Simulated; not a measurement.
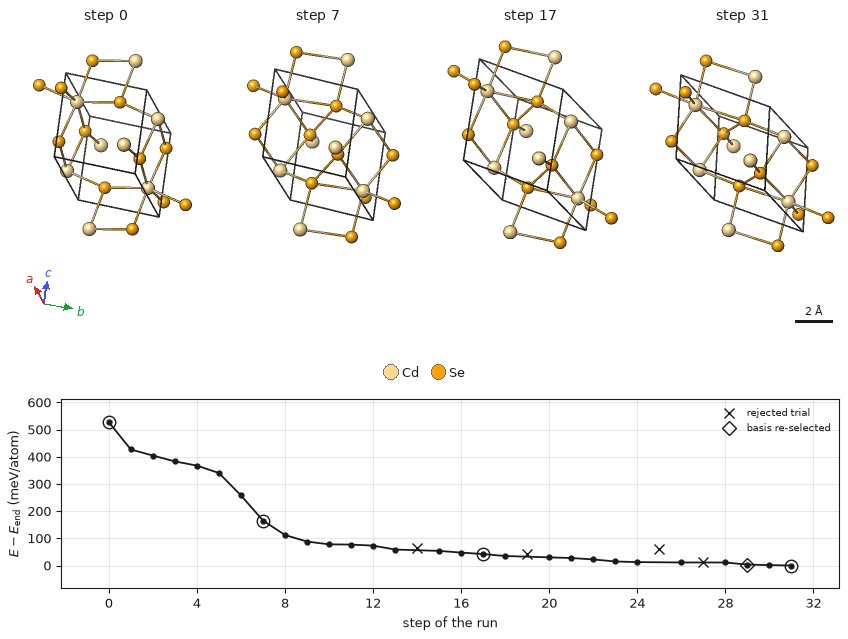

Frames of a relaxation of crystalline CdSe₂ (built on the TiO2-15 type type), marked on the history of the run. Style: ball-and-stick. Shown: the cell of the calculation, from a free direction.

Level of theory: DFT, PBEsol, plane waves, PAW.

The input:
```yaml
crystal:
  lattice:
    - [3.5117017, -3.51250759, 0.0]
    - [3.5117017, 3.51250759, 0.0]
    - [-3.41761238, 0.0, 6.22474008]
  atoms:
    - { symbol: Cd, position: [0.13411, 0.86589, 0.25] }
    - { symbol: Cd, position: [0.86589, 0.13411, 0.75] }
    - { symbol: Se, position: [0.331221, 0.088755, 0.667149] }
    - { symbol: Se, position: [0.668779, 0.911245, 0.332851] }
    - { symbol: Se, position: [0.911245, 0.668779, 0.832851] }
    - { symbol: Se, position: [0.088755, 0.331221, 0.167149] }
kpoints:
  mp_grid: { grid: [4, 4, 4] }
hamiltonian:
  xc: pbesol
scf:
  occupations: { method: fermi_dirac, width: 0.03 }
relax:
  f_tol: 0.01
  cell: {}
  max_steps: 120
output:
  write_density: true
  write_potential: true
  elf: true
  volumetric_format: npy
```

Command:
```bash
dft run input.yaml --threads 2 --pin off --max-ram 2211MiB --backend cpu --events-out ev --progress --plain --runs-dir out
```

What happens along the run?

The run was cut off at its time limit before the relaxation converged, so the last structure is only a point on the way. Over 26 accepted moves (31 points after the start) the energy falls by 528 meV per atom. Largest force component: 0.37 eV/Å at the start, 0.027 eV/Å at the end. The pressure goes from 8.26 to 0.27 GPa. The line search rejected the trial steps at points 14, 19, 25, 27 of the run, counted from 0. The SCF was repeated once at an unchanged geometry on a basis and grid sized afresh for the cell, which shifted the energy by 7.8 meV per atom at most. The largest moves relative to the cell, 0.65 Å, are those of Se3, Se4, Se5 and Se6. Se3 goes roughly along [1 3 1]. By element the largest moves are Se 0.65 Å, Cd 0.09 Å. The volume changes by +14.1 %, with a = b 4.967 → 5.576 Å (+12.3 %), c 7.101 → 7.858 Å (+10.7 %), α 109.9° → 116.3°, β 109.9° → 116.3°, γ 90.0° → 99.5°. Some distances before and after: Se3–Se5 3.656 → 2.423 Å, Se3–Se4 3.242 → 4.039 Å, Cd1–Se4 2.564 → 2.963 Å, Cd1–Se4 (another image) 2.509 → 2.859 Å. New near contacts form: Se3–Se5 (3.66 → 2.42 Å), Se4–Se6 (3.66 → 2.42 Å). Bond angles that change, for instance: Se3–Cd2–Se5 91.2° → 111.6°, Cd1–Se5–Cd2 101.2° → 84.7°, Se3–Cd2–Se4 78.8° → 95.3°. The space group stays C2/c (No. 15). Energy changes below include the shifts from bases selected anew. From step 0 to 7: Se atoms move most (0.92 Å), volume +8.3 %, energy −362 meV per atom. From step 7 to 17: Se atoms move most (0.55 Å), volume +6.1 %, energy −123 meV per atom. From step 17 to 31: Se atoms move most (0.27 Å), volume −0.7 %, energy −42.3 meV per atom.

```csv
step,"E − E(0), meV/atom","largest force component, eV/Å","pressure, GPa","volume, Å³/atom",note
0,0.00,0.3686,8.26,25.594,
1,-100.64,0.3470,0.62,28.838,
2,-122.92,0.3217,-0.25,29.809,
3,-144.44,0.1577,-0.13,30.796,
4,-159.93,0.2657,-0.43,30.803,
5,-187.17,0.4550,-1.15,30.124,
6,-269.51,0.6007,-1.42,28.903,
7,-361.93,0.3461,-0.23,27.707,
8,-415.31,0.1789,1.28,26.938,
9,-439.39,0.1468,0.21,27.474,
10,-449.59,0.0723,-0.03,27.723,
11,-450.47,0.1331,-0.31,27.953,
12,-454.32,0.0437,0.00,28.141,
13,-468.75,0.1212,0.14,28.747,
14,-461.97,0.2485,0.46,29.004,rejected
16,-479.99,0.0562,-0.03,29.181,
17,-485.30,0.2157,-0.68,29.401,
18,-492.57,0.2750,-0.40,29.089,
19,-484.52,0.4247,0.44,29.097,rejected
20,-497.49,0.0161,-0.07,29.021,
21,-499.94,0.0434,0.01,28.891,
22,-505.14,0.0509,0.08,28.738,
23,-512.70,0.0470,0.19,28.521,
24,-514.91,0.0997,-0.26,28.552,
25,-465.42,1.0343,3.11,28.226,rejected
27,-515.10,0.0387,-0.46,28.940,rejected
28,-516.41,0.0044,-0.01,28.664,
29,-524.16,0.0050,0.55,28.664,"same geometry, new basis"
30,-526.02,0.0132,0.30,29.022,
31,-527.57,0.0268,0.27,29.202,
```

Run time: the PBEsol relaxation behind this (6 atoms in its input) was stopped at its time limit after 9.3 min of wall time on 2 threads of Intel Xeon at 2.5 GHz (Skylake/Cascade Lake), with a peak memory of 0.62 GiB. The host was shared, and the program was a development build.
